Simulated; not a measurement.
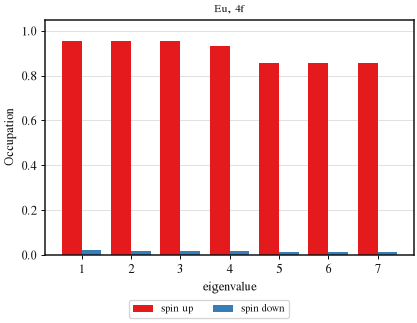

Write a caption with the findings.

Eigenvalues of the local occupation matrix of the f shell (Löwdin-orthogonalised atomic projectors). System: EuN, space group F-43m (No. 216), 2 atoms in the cell, zincblende type. Level of theory: DFT PBEsol, scalar-relativistic, plane waves, PAW, spin-polarised, 10×10×10 k mesh, 420 eV cutoff, Gaussian smearing of 0.05 eV.

Counting eigenvalues over 0.6 as filled, Eu has 7 filled f states (f⁷), 7 up and 0 down; the eigenvalues sum to 6.5.

The structure was built from a prototype or by substitution, so it need not be a known phase. Spin-orbit coupling is left out, which matters for Eu. Open shells can settle in several states, and this one need not be the lowest.

The run behind this (2 atoms in its input, 2 SCF iterations) needed 15 s of wall time on 4 threads (processor not recorded). The program was a development build.
